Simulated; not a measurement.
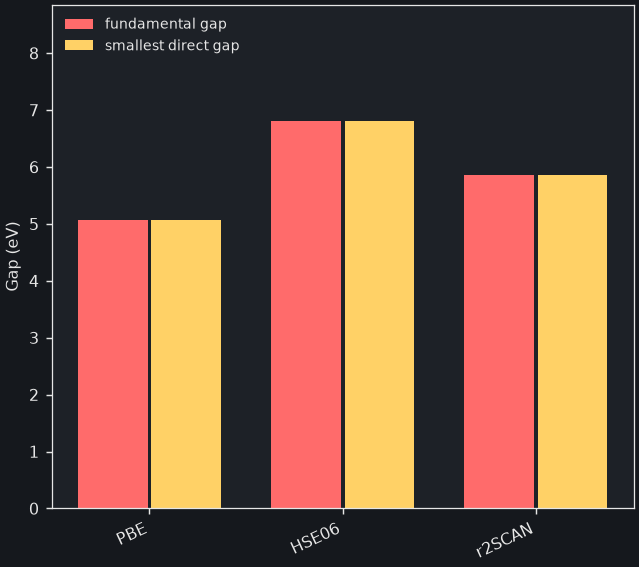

Gaps of NaAlO2, space group P-1 (No. 2), 4 atoms in the cell, shear (xy) strain +2.8%, at several levels of theory on one cell (plane waves and PAW; edges over the mesh and the special points).

Q: How does the gap depend on the level, and does its kind change?

A: In rising order: PBE 5.06 eV, r2SCAN 5.86 eV and HSE06 6.81 eV. It is direct at every level.

Cost: 3 timed runs behind this (inputs of 4 atoms) took 2.2 to 78 s of wall time each, on 4 threads of AMD EPYC 9R45 (Zen 5). The hosts were shared with other jobs. The program was a development build.
